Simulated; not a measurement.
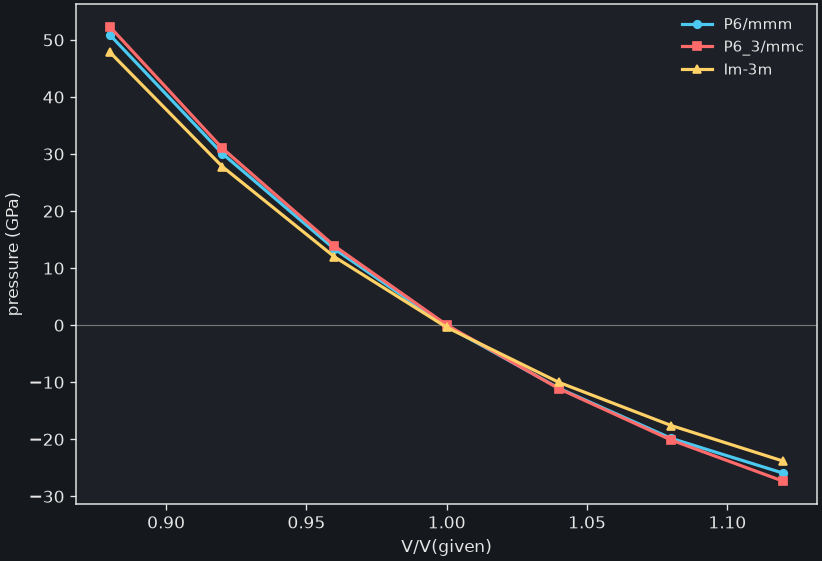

The plot gives the computed pressure against V/V(given), with one curve for each structure, for Mn.

How it was computed, with an electronic-structure code: plane-wave DFT, scalar-relativistic PAW made under PBE with cores redone for the functional, no dispersion; the given relaxed cell is scaled uniformly, energy at zero smearing counts from the unscaled cell, pressure at the given Fermi-Dirac smearing is positive in compression. Level: PBEsol, spin-polarised.

wave cutoff 420 eV; smearing width 0.05 eV.

Settings that differ: P6/mmm: k mesh 11×11×15; P6_3/mmc: k mesh 17×17×9; Im-3m: k mesh 18×18×18; V(given) differs: P6/mmm 10.39 Å³/atom, P6_3/mmc 10.32 Å³/atom, Im-3m 10.48 Å³/atom.

**Order the curves by fitted bulk modulus, smallest first.**

Im-3m 276, P6/mmm 303, P6_3/mmc 310 GPa.

**For P6/mmm: read off the course of the pressure.**

It falls from 50.86 GPa at V/V(given) 0.88 to −25.95 GPa at 1.12, and changes sign near 1.00.

Limits of the calculation: search for a lower magnetic state is off.

Timing: 21 timed runs behind this (PBEsol equation of state) took 4.8 to 22 s of wall time each (median 7.6 s), on 2 threads of Arm Neoverse V1 (where recorded). Some hosts were shared with other jobs. The program was a development build.
